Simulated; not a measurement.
**Electron scattering at the Σ5 (210) boundary in fcc Al with Cu (substitutional)**

Wanted: what the Σ5 (210) boundary in fcc Al with Cu (substitutional) costs an interconnect.

Calculated with an electronic-structure code; plane-wave DFT, PBE, PAW files; relaxation of a bicrystal slab with its lowest layers held; PAW set soft_1, in the first sound run; inputs show where later runs differ.

## Step 1: The starting structure

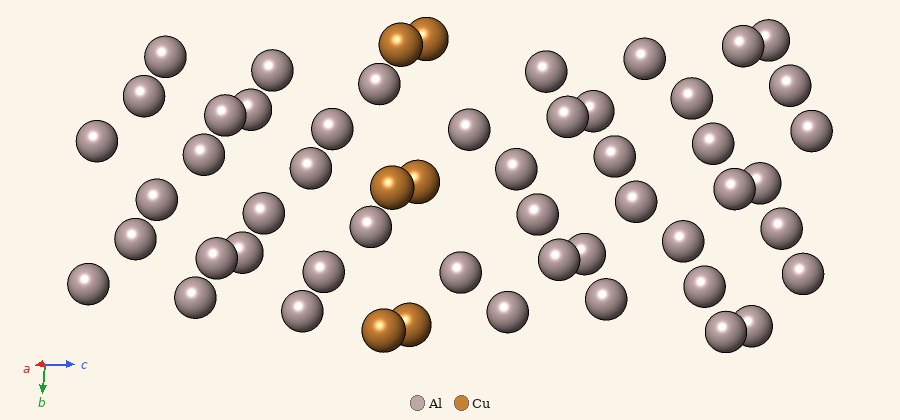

The cell as given, from the side, with the c axis across the page (aluminium light grey, copper orange). 1×2×1 cells are drawn. Some periodic images of atoms are drawn too.

The cell holds 21 atoms: 20 Al and 1 Cu. Its edges and angles: a = 4.958 Å, b = 4.048 Å, c = 30.008 Å, α = 90.0°, β = 90.0°, γ = 65.9°. It derives from Al. built on the (2 1 0) plane; 2 overlapping atoms removed and the grains opened by 0 Å. Vacuum lies along c.

## Step 2: Relaxing the bicrystal

The boundary is built by mirroring the lower grain in the boundary plane and removing any atoms that overlap; then the Cu is put in at the boundary. A thin bicrystal slab is relaxed first, with the lowest layers held and the upper grain free to shift and open.

The input, input.yaml:

```yaml
crystal:
  lattice:
    - [4.957730497, 0.0, 0.0]
    - [1.6525768323, 3.6952741352, 0.0]
    - [0.0, 0.0, 30.0082257911]
  atoms:
    - { symbol: Al, position: [0.6, 0.7000000001, 0.1666209804] }
    - { symbol: Al, position: [0.2, 0.4000000001, 0.1967844967] }
    - { symbol: Al, position: [0.8, 0.1000000001, 0.226948013] }
    - { symbol: Al, position: [0.4, 0.8000000001, 0.2571115294] }
    - { symbol: Al, position: [1.0, 0.5000000001, 0.2872750457] }
    - { symbol: Al, position: [0.6, 0.2, 0.3174385621] }
    - { symbol: Al, position: [0.2, 0.9, 0.3476020784] }
    - { symbol: Al, position: [0.8, 0.6, 0.3777655948] }
    - { symbol: Al, position: [0.4, 0.3, 0.4079291111] }
    - { symbol: Cu, position: [0.0, 0.0, 0.4380926274] }
    - { symbol: Al, position: [0.8, 0.6, 0.4984196601] }
    - { symbol: Al, position: [0.2, 0.9, 0.5285831765] }
    - { symbol: Al, position: [0.6, 0.2, 0.5587466928] }
    - { symbol: Al, position: [1.0, 0.5000000001, 0.5889102092] }
    - { symbol: Al, position: [0.4, 0.8000000001, 0.6190737255] }
    - { symbol: Al, position: [0.8, 0.1000000001, 0.6492372419] }
    - { symbol: Al, position: [0.2, 0.4000000001, 0.6794007582] }
    - { symbol: Al, position: [0.6, 0.7000000001, 0.7095642745] }
    - { symbol: Al, position: [1.0, 1.0e-10, 0.7397277909] }
    - { symbol: Al, position: [0.4, 0.3000000001, 0.7698913072] }
    - { symbol: Al, position: [0.8, 0.6000000001, 0.8000548236] }
kpoints:
  mp_grid: { grid: [6, 6, 1] }
hamiltonian:
  xc: pbe
  pseudopotentials: { kind: paw, paw: { folder: soft_1 } }
scf:
  occupations: { method: fermi_dirac, width: 0.1 }
relax:
  f_tol: 0.03
  max_steps: 80
  constraints: [{ sites: [0, 1, 2, 3] }]
```

Command:

```
dft run input.yaml --threads 4 --pin off --max-ram 15360MiB --backend cpu --events-out ev --progress --plain --runs-dir out
```

Numbers of over 12 decimals in the logs are rounded to 6 here.

The program printed:

```text
Engine: dft, aarch64-unknown-linux-gnu
Pseudopotentials: kind: paw
Pseudopotential: Al, paw, valence charge 3, recommended cutoff 420 eV (normal), soft_1/Al.paw
Pseudopotential: Cu, paw, valence charge 19, recommended cutoff 420 eV (normal), soft_1/Cu.paw
Functional definition: PBE
  parameter kappa = 0.804
  parameter beta = 0.066725
  exchange = pbe_x(kappa = kappa, mu = beta*pi^2/3)
  correlation = pbe_c(beta = beta)
Crystal: 21 atoms, lattice volume = 549.756 Å³
Basis set: ecut = 420 eV, 10749 PW (Γ), exchange–correlation on 72×60×432 points (8 copies of the dense FFT grid, shifted against one another)
Bands: 61, of which v1, the nominal top of the filled ones, is band 40 counted from 1 (39 counted from 0)
Symmetry: 2 space group operations
Space group: Cm (ITA 8), of the structure as read, at distance tolerance 8.2e-5 Å
k-points: 13 of 36 (time reversal used)
Non-local potential: Al, projectors of the file, l = 0: 2, l = 1: 2, l = 2: 1
Non-local potential: Cu, projectors of the file, l = 0: 3, l = 1: 2, l = 2: 3, l = 3: 1
PAW form: soft (Blöchl's): semilocal exchange-correlation on the pseudo side does not see the compensation charge
PAW one-centre angular grid: Al, 110 points (default); XC on 64 Gauss nodes
PAW one-centre angular grid: Cu, 590 points (default); XC on 64 Gauss nodes
Initial density: superposition of atomic densities (neutral atoms: chi_scale 0, normalization atom)
Initial wavefunctions: pseudopotential atomic-orbital guess
Functional: x = pbe(κ = 0.804, μ = 0.219515), c = pbe(β = 0.066725)
SCF iter   1: F=—  HF=-17377.819889 eV  |F-HF|=—  |Δ(HF+E_count)|=         —  Δρ=1.70e-1  dr2=2.20e2  ethr=3.10e-3  ⟨swp⟩=8.8  Hψ=4441  notcnv=0  defer=8
preconditioner: auto → LDOS  [metal: Δε(μ)=0.029 eV  Ē_g=5.985 eV  σ=0.100 eV  W_gap=0.07  n_scr=80 (ndim 8)  ℏωp=13.3 eV  f_vac=0.238  D(μ)=15.66/eV (n_scr^D=114)  β→1.0]
SCF iter   2: F=—  HF=-17371.656024 eV  |F-HF|=—  |Δ(HF+E_count)|=    6.16e0  Δρ=3.52e-2  dr2=3.43e1  ethr=3.10e-3  ⟨swp⟩=6.5  Hψ=2304  notcnv=0  defer=28
SCF iter   3: F=—  HF=-17375.142003 eV  |F-HF|=—  |Δ(HF+E_count)|=    3.49e0  Δρ=1.26e-1  dr2=7.84e1  ethr=3.10e-3  ⟨swp⟩=4.8  Hψ=2154  notcnv=0  defer=32  recentre
SCF iter   4: F=—  HF=-17371.923238 eV  |F-HF|=—  |Δ(HF+E_count)|=    3.22e0  Δρ=2.31e-2  dr2=8.17e0  ethr=3.10e-3  ⟨swp⟩=3.5  Hψ=1972  notcnv=0  defer=26
SCF iter   5: F=—  HF=-17372.107372 eV  |F-HF|=—  |Δ(HF+E_count)|=   1.84e-1  Δρ=1.44e-2  dr2=1.45e0  ethr=3.10e-3  ⟨swp⟩=2.4  Hψ=1080  notcnv=0  defer=28
SCF iter   6: F=—  HF=-17372.042722 eV  |F-HF|=—  |Δ(HF+E_count)|=   6.46e-2  Δρ=7.45e-3  dr2=3.99e-1  ethr=1.83e-3  ⟨swp⟩=1.7  Hψ=818  notcnv=0  defer=28
SCF iter   7: F=—  HF=-17372.022624 eV  |F-HF|=—  |Δ(HF+E_count)|=   2.01e-2  Δρ=3.48e-3  dr2=8.72e-2  ethr=5.06e-4  ⟨swp⟩=1.2  Hψ=891  notcnv=0  defer=28
SCF iter   8: F=—  HF=-17372.017210 eV  |F-HF|=—  |Δ(HF+E_count)|=   5.41e-3  Δρ=1.22e-3  dr2=1.17e-2  ethr=1.10e-4  ⟨swp⟩=1.2  Hψ=832  notcnv=0  defer=28
SCF iter   9: F=—  HF=-17372.016340 eV  |F-HF|=—  |Δ(HF+E_count)|=   8.69e-4  Δρ=4.12e-4  dr2=1.35e-3  ethr=1.48e-5  ⟨swp⟩=1.9  Hψ=1115  notcnv=0  defer=28
SCF iter  10: F=—  HF=-17372.016256 eV  |F-HF|=—  |Δ(HF+E_count)|=   8.50e-5  Δρ=1.48e-4  dr2=1.51e-4  ethr=1.70e-6  ⟨swp⟩=1.5  Hψ=877  notcnv=0  defer=28
SCF iter  11: F=-17372.016250 eV  HF=-17372.016256 eV  |F-HF|=6.16e-6  |Δ(HF+E_count)|=   1.42e-7  Δρ=3.60e-5  dr2=5.54e-6  ethr=2.85e-8  ⟨swp⟩=3.9  Hψ=2977  notcnv=0
SCF 1 converged in 11 iterations: F = -17372.016250 eV  dr2 = 5.54e-6
  greatest PAW one-centre occupation: 1.000 electrons in one spin orbital (limit 2), on the Cu atom at site 9 (counted from 0), in its partial waves of l = 0
relax step   1: F+E_penalty+E_count = -17372.01624950 eV  Δ(F+E_penalty+E_count) = +0.000e0 eV  max|allowed force component| = 7.048e-1 eV/Å  Δτ_max = 0.0000 Å  (11 SCF iters, dr2 threshold 2.25e-5 eV, accepted)
Initial density: handed on by an earlier stage of this run
Initial wavefunctions: those handed on with the density
iter 1 solved again at ethr=5.30e-4 eV; its pass at ethr=3.10e-3 eV (dr2=4.18e-1 eV) is discarded
SCF iter   1: F=—  HF=-17372.500923 eV  |F-HF|=—  |Δ(HF+E_count)|=         —  Δρ=4.65e-3  dr2=4.34e-1  ethr=5.30e-4  ⟨swp⟩=1.8  Hψ=3413  notcnv=0  defer=24
preconditioner: auto → LDOS  [metal: Δε(μ)=0.024 eV  Ē_g=6.168 eV  σ=0.100 eV  W_gap=0.06  n_scr=80 (ndim 8)  ℏωp=13.3 eV  f_vac=0.250  D(μ)=9.08/eV (n_scr^D=46)  β→1.0]
SCF iter   2: F=—  HF=-17372.505346 eV  |F-HF|=—  |Δ(HF+E_count)|=   4.42e-3  Δρ=9.46e-3  dr2=3.00e-1  ethr=5.30e-4  ⟨swp⟩=2.2  Hψ=1527  notcnv=0  defer=24
SCF iter   3: F=—  HF=-17372.449515 eV  |F-HF|=—  |Δ(HF+E_count)|=   5.58e-2  Δρ=2.46e-3  dr2=2.46e-2  ethr=3.80e-4  ⟨swp⟩=2.0  Hψ=1597  notcnv=0  defer=25
SCF iter   4: F=—  HF=-17372.446096 eV  |F-HF|=—  |Δ(HF+E_count)|=   3.42e-3  Δρ=3.14e-4  dr2=1.54e-3  ethr=3.11e-5  ⟨swp⟩=2.8  Hψ=1067  notcnv=0  defer=25
SCF iter   5: F=—  HF=-17372.445966 eV  |F-HF|=—  |Δ(HF+E_count)|=   1.30e-4  Δρ=1.16e-4  dr2=1.55e-4  ethr=1.94e-6  ⟨swp⟩=2.0  Hψ=1051  notcnv=0  defer=25
SCF iter   6: F=—  HF=-17372.445968 eV  |F-HF|=—  |Δ(HF+E_count)|=   2.13e-6  Δρ=8.51e-5  dr2=3.63e-5  ethr=1.96e-7  ⟨swp⟩=2.5  Hψ=1300  notcnv=0  defer=25
SCF iter   7: F=-17372.445958 eV  HF=-17372.445965 eV  |F-HF|=7.09e-6  |Δ(HF+E_count)|=   3.10e-6  Δρ=3.83e-5  dr2=5.95e-6  ethr=3.93e-8  ⟨swp⟩=4.0  Hψ=2154  notcnv=0
SCF 2 converged in 7 iterations: F = -17372.445958 eV  dr2 = 5.95e-6
relax step   2: F+E_penalty+E_count = -17372.44595777 eV  Δ(F+E_penalty+E_count) = -4.297e-1 eV  max|allowed force component| = 4.148e-1 eV/Å  Δτ_max = 0.1904 Å  (7 SCF iters, dr2 threshold 3.10e-5 eV, accepted)
iter 1 solved again at ethr=6.90e-4 eV; its pass at ethr=3.10e-3 eV (dr2=5.45e-1 eV) is discarded
SCF iter   1: F=—  HF=-17372.767269 eV  |F-HF|=—  |Δ(HF+E_count)|=         —  Δρ=4.75e-3  dr2=6.37e-1  ethr=6.90e-4  ⟨swp⟩=1.2  Hψ=3338  notcnv=0  defer=33
eigensolver tolerance schedule calibrated: the retry pair's looser diagonalisation under-reported the residual by θ = 0.14 (0.22/decade); ethr = c·dr2/N_el runs at the constant in force after the calibration composes with the one it found (an armed cap, an earlier calibration), c = 2.1e-2
preconditioner: auto → LDOS  [metal: Δε(μ)=0.008 eV  Ē_g=6.223 eV  σ=0.100 eV  W_gap=0.02  n_scr=80 (ndim 8)  ℏωp=13.3 eV  f_vac=0.253  D(μ)=8.73/eV (n_scr^D=34)  β→1.0]
SCF iter   2: F=—  HF=-17372.761069 eV  |F-HF|=—  |Δ(HF+E_count)|=   6.20e-3  Δρ=8.65e-3  dr2=2.59e-1  ethr=1.67e-4  ⟨swp⟩=3.0  Hψ=1563  notcnv=0  defer=33
SCF iter   3: F=—  HF=-17372.719539 eV  |F-HF|=—  |Δ(HF+E_count)|=   4.15e-2  Δρ=4.34e-3  dr2=6.55e-2  ethr=6.79e-5  ⟨swp⟩=2.7  Hψ=1669  notcnv=0  defer=27
SCF iter   4: F=—  HF=-17372.709434 eV  |F-HF|=—  |Δ(HF+E_count)|=   1.01e-2  Δρ=7.86e-4  dr2=4.38e-3  ethr=1.72e-5  ⟨swp⟩=2.8  Hψ=1321  notcnv=0  defer=27
SCF iter   5: F=—  HF=-17372.709021 eV  |F-HF|=—  |Δ(HF+E_count)|=   4.13e-4  Δρ=8.97e-5  dr2=1.75e-4  ethr=1.15e-6  ⟨swp⟩=2.6  Hψ=1277  notcnv=0  defer=27
SCF iter   6: F=—  HF=-17372.709014 eV  |F-HF|=—  |Δ(HF+E_count)|=   7.11e-6  Δρ=4.98e-5  dr2=1.58e-5  ethr=4.60e-8  ⟨swp⟩=2.8  Hψ=1382  notcnv=0  defer=27
SCF iter   7: F=-17372.709012 eV  HF=-17372.709013 eV  |F-HF|=4.63e-7  |Δ(HF+E_count)|=   1.41e-6  Δρ=8.32e-6  dr2=4.60e-7  ethr=2.82e-9  ⟨swp⟩=4.1  Hψ=2281  notcnv=0
SCF 3 converged in 7 iterations: F = -17372.709012 eV  dr2 = 4.60e-7
  greatest PAW one-centre occupation: 0.999 electrons in one spin orbital (limit 2), on the Cu atom at site 9 (counted from 0), in its partial waves of l = 0
relax step   3: F+E_penalty+E_count = -17372.70901221 eV  Δ(F+E_penalty+E_count) = -2.631e-1 eV  max|allowed force component| = 2.631e-1 eV/Å  Δτ_max = 0.1945 Å  (7 SCF iters, dr2 threshold 1.08e-5 eV, accepted)
[...]
relax step   4: F+E_penalty+E_count = -17372.88348407 eV  Δ(F+E_penalty+E_count) = -1.745e-1 eV  max|allowed force component| = 1.893e-1 eV/Å  Δτ_max = 0.1917 Å  (7 SCF iters, dr2 threshold 2.40e-5 eV, accepted)
[...]
relax step   5: F+E_penalty+E_count = -17373.00740908 eV  Δ(F+E_penalty+E_count) = -1.239e-1 eV  max|allowed force component| = 6.921e-2 eV/Å  Δτ_max = 0.1914 Å  (7 SCF iters, dr2 threshold 1.44e-5 eV, accepted)
[...]
relax step   6: F+E_penalty+E_count = -17373.07257502 eV  Δ(F+E_penalty+E_count) = -6.517e-2 eV  max|allowed force component| = 3.951e-2 eV/Å  Δτ_max = 0.1927 Å  (8 SCF iters, accepted)
[...]
relax step   7: F+E_penalty+E_count = -17373.11503428 eV  Δ(F+E_penalty+E_count) = -4.246e-2 eV  max|allowed force component| = 2.832e-2 eV/Å  Δτ_max = 0.1958 Å  (10 SCF iters, accepted)
[...]
relax step   8: F+E_penalty+E_count = -17373.12271945 eV  Δ(F+E_penalty+E_count) = -7.685e-3 eV  max|allowed force component| = 4.185e-2 eV/Å  Δτ_max = 0.1521 Å  (8 SCF iters, accepted)
[...]
relax step   9: F+E_penalty+E_count = -17373.12307832 eV  Δ(F+E_penalty+E_count) = -3.589e-4 eV  max|allowed force component| = 3.285e-2 eV/Å  Δτ_max = 0.0192 Å  (7 SCF iters, accepted)
SCF iter   1: F=—  HF=-17373.124088 eV  |F-HF|=—  |Δ(HF+E_count)|=         —  Δρ=3.83e-4  dr2=4.71e-3  ethr=5.19e-5  ⟨swp⟩=2.1  Hψ=1692  notcnv=0  defer=29
preconditioner: auto → LDOS  [metal: Δε(μ)=0.067 eV  Ē_g=6.430 eV  σ=0.100 eV  W_gap=0.17  n_scr=80 (ndim 8)  ℏωp=13.3 eV  f_vac=0.281  D(μ)=9.27/eV (n_scr^D=50)  β→1.0]
SCF iter   2: F=—  HF=-17373.123757 eV  |F-HF|=—  |Δ(HF+E_count)|=   3.31e-4  Δρ=1.88e-4  dr2=4.30e-4  ethr=5.96e-6  ⟨swp⟩=2.3  Hψ=1305  notcnv=0  defer=29
SCF iter   3: F=—  HF=-17373.123727 eV  |F-HF|=—  |Δ(HF+E_count)|=   3.08e-5  Δρ=2.12e-4  dr2=2.01e-4  ethr=5.45e-7  ⟨swp⟩=2.1  Hψ=1245  notcnv=0  defer=29
SCF iter   4: F=—  HF=-17373.123698 eV  |F-HF|=—  |Δ(HF+E_count)|=   2.83e-5  Δρ=1.30e-4  dr2=6.00e-5  ethr=2.54e-7  ⟨swp⟩=2.8  Hψ=1315  notcnv=0  defer=29
SCF iter   5: F=—  HF=-17373.123709 eV  |F-HF|=—  |Δ(HF+E_count)|=   1.04e-5  Δρ=2.62e-5  dr2=3.15e-6  ethr=7.59e-8  ⟨swp⟩=2.3  Hψ=1052  notcnv=0  defer=29
SCF iter   6: F=—  HF=-17373.123709 eV  |F-HF|=—  |Δ(HF+E_count)|=   2.92e-7  Δρ=5.49e-6  dr2=1.30e-7  ethr=3.99e-9  ⟨swp⟩=2.0  Hψ=1176  notcnv=0  defer=29
SCF iter   7: F=-17373.123709 eV  HF=-17373.123709 eV  |F-HF|=1.22e-9  |Δ(HF+E_count)|=   3.44e-9  Δρ=4.87e-7  dr2=1.62e-9  ethr=1.27e-10  ⟨swp⟩=4.4  Hψ=2365  notcnv=0
SCF 10 converged in 7 iterations: F = -17373.123709 eV  dr2 = 1.62e-9
relax step  10: F+E_penalty+E_count = -17373.12370853 eV  Δ(F+E_penalty+E_count) = -6.302e-4 eV  max|allowed force component| = 1.159e-2 eV/Å  Δτ_max = 0.0136 Å  (7 SCF iters, accepted)
SCF converged after 7 iterations
Free energy (F): -17373.123709 eV
Harris-Foulkes:  -17373.123709 eV  (|F-HF|=1.22e-9)
Internal energy: -17372.820806 eV  (E = F + TS)
E sigma→0 (E₀):  -17372.972257 eV
Entropy (-TS):   -0.302903 eV (-14.424 meV/atom)
Fermi energy:    3.550824 eV
--- Per-component energies (eV) ---
  E_band       = -668.343066
  E_kinetic    = 697.297460
  E_local      = -37329.344083  (includes V_loc(G=0)·N_el)
  E_nonlocal   = 1085.301428
  E_hartree    = 18172.481508
  E_xc         = -814.419287
  E_vxc        = -661.274167  (∫ρ·V_xc dr)
  E_paw        = -11199.273393  (= ΣΔE_a)
  E_vpaw       = -805.291904  (= ΣTr[D̂ρ^β])
  E_aug_tail   = 0.000964  (compensation charges beyond the density's cutoff)
  E_ewald      = 12015.134597
  E_smearing   = -0.302903  (= −TS)
  E_closure    = -0.000000  (closes the sum)
  Σ components = -17373.123709   (vs F -17373.123709, Δ=0.00e0)
--- Forces (eV/Å), atoms counted from 1 ---
  atom   1  Al    -0.05406413     0.02417821     0.28870890
  atom   2  Al    -0.05624297     0.02515262    -0.22712486
  atom   3  Al     0.05185103    -0.02318848    -0.03062898
  atom   4  Al     0.05447263    -0.02436090    -0.03807541
  atom   5  Al     0.00243517    -0.00108904     0.00082728
  atom   6  Al    -0.00246854     0.00110396     0.00059745
  atom   7  Al     0.00065314    -0.00029209    -0.00531263
  atom   8  Al    -0.00230794     0.00103214    -0.00300010
  atom   9  Al    -0.00058003     0.00025940     0.00752142
  atom  10  Cu    -0.00010018     0.00004480     0.00660616
  atom  11  Al     0.00369886    -0.00165418    -0.00026349
  atom  12  Al    -0.00410879     0.00183751    -0.00561689
  atom  13  Al     0.00338644    -0.00151446     0.00258829
  atom  14  Al     0.00183639    -0.00082126    -0.00509506
  atom  15  Al    -0.00094942     0.00042459     0.00074425
  atom  16  Al     0.00305047    -0.00136421     0.00334835
  atom  17  Al    -0.00194760     0.00087099     0.00100957
  atom  18  Al    -0.00083315     0.00037259    -0.00337984
  atom  19  Al    -0.00397278     0.00177668     0.00125427
  atom  20  Al     0.01159193    -0.00518407     0.00178461
  atom  21  Al    -0.00538795     0.00240957     0.00352652
  max |Σ_I F_I| component: 1.98e-5 eV/Å
--- Relaxed structure (10 steps of the walk, 10 accepted, 0 SCFs on fresh bases) ---
  F+E_penalty+E_count = -17373.12370853 eV   max|allowed force component| = 1.159e-2 eV/Å
  atoms:
    - { symbol: Al, position: [0.600000, 0.700000, 0.166621] }
    - { symbol: Al, position: [0.200000, 0.4, 0.1967844967] }
    - { symbol: Al, position: [0.800000, 0.100000, 0.226948] }
    - { symbol: Al, position: [0.400000, 0.800000, 0.2571115294] }
    - { symbol: Al, position: [1.012164, 0.493918, 0.288157] }
    - { symbol: Al, position: [0.615376, 0.192312, 0.318351] }
    - { symbol: Al, position: [0.239192, 0.880404, 0.349161] }
    - { symbol: Al, position: [0.821272, 0.589364, 0.376833] }
    - { symbol: Al, position: [0.408405, 0.295797, 0.425299] }
    - { symbol: Cu, position: [-0.00568336, 0.00284168, 0.423357] }
    - { symbol: Al, position: [0.823322, 0.588339, 0.469947] }
    - { symbol: Al, position: [0.239024, 0.880488, 0.497542] }
    - { symbol: Al, position: [0.620137, 0.189932, 0.528089] }
    - { symbol: Al, position: [1.022831, 0.488585, 0.558685] }
    - { symbol: Al, position: [0.421756, 0.789122, 0.588762] }
    - { symbol: Al, position: [0.822493, 0.088754, 0.618728] }
    - { symbol: Al, position: [0.218326, 0.390837, 0.649127] }
    - { symbol: Al, position: [0.609208, 0.695396, 0.678389] }
    - { symbol: Al, position: [1.012733, -0.0063666, 0.709149] }
    - { symbol: Al, position: [0.403351, 0.298324, 0.742845] }
    - { symbol: Al, position: [0.803359, 0.598321, 0.765194] }
```

Elapsed: 86 s, on 4 threads of Arm Neoverse V2, shared host; peak memory 1.2 GiB; 5.5 min of CPU time.

The steps of the relaxation:

```csv
step,energy less that of the first step (eV),largest force component (eV/Å)
1,0.0000,0.7048
2,-0.4297,0.4148
3,-0.6928,0.2631
4,-0.8672,0.1893
5,-0.9912,0.0692
6,-1.0563,0.0395
7,-1.0988,0.0283
8,-1.1065,0.0419
9,-1.1068,0.0328
10,-1.1075,0.0116
```

The run keeps the 2 symmetry operations that it works with, so distortions that break them were not tested.

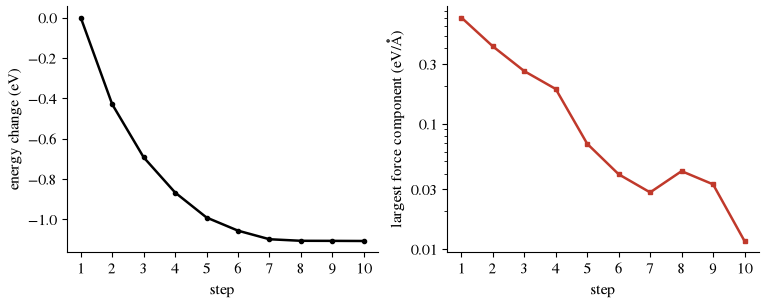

Energy and largest force along the relaxation.

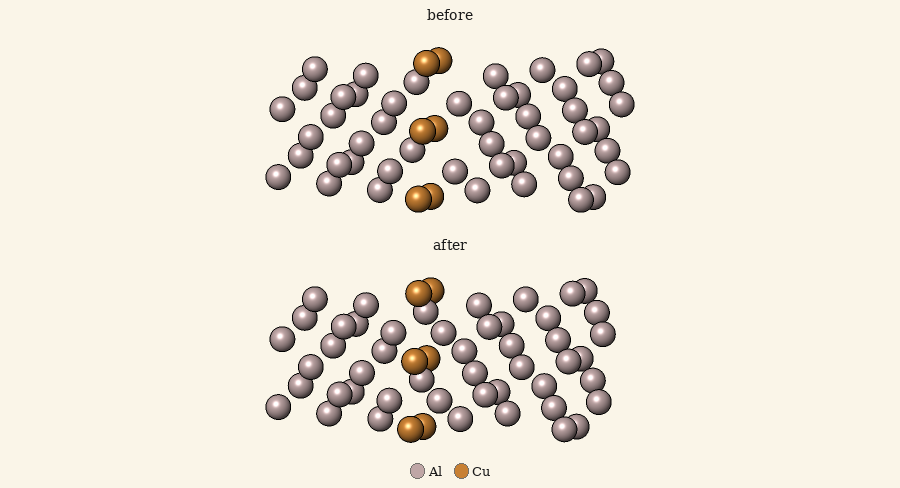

The structure before and after the relaxation, drawn at the same scale.

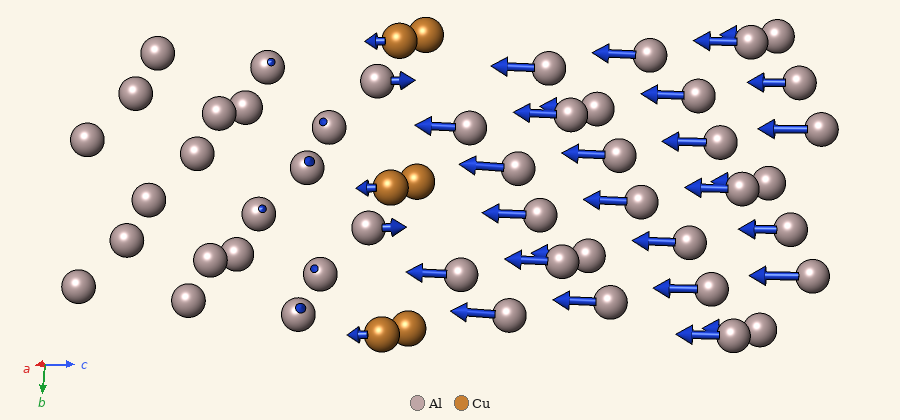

Displacements in the relaxation, exaggerated; the longest in the cell stands for 1.05 Å. 1×2×1 cells are drawn. Some periodic images of atoms are drawn too.

The atoms that moved most (Å):

```csv
atom,dx,dy,dz,length
Al21,0.014,-0.006,-1.046,1.046
Al12,0.161,-0.072,-0.931,0.948
Al18,0.038,-0.017,-0.936,0.936
Al13,0.083,-0.037,-0.920,0.924
Al16,0.093,-0.042,-0.916,0.921
Al19,0.053,-0.024,-0.918,0.919
Al15,0.090,-0.040,-0.910,0.915
Al14,0.094,-0.042,-0.907,0.913
```

Numbers from this step:

```yaml
free_energy: -17373.1237 eV
energy_at_zero_smearing: -17372.9723 eV
fermi_energy: 3.551 eV
```

The largest force component on a free atom ends at 0.012 eV/Å, under the tolerance of 0.03, after 10 steps.

[end of part 1 of 2]

[Logs are printed without paths, hosts, clocks, repeated set-up lines and the standing remarks that a program may print on its own settings, such as how far it seeks lower states.]

[Hosts, paths, dates, database ids (printed as entryN), source tags and the programs' standing remarks are cut or masked in the printed files.]
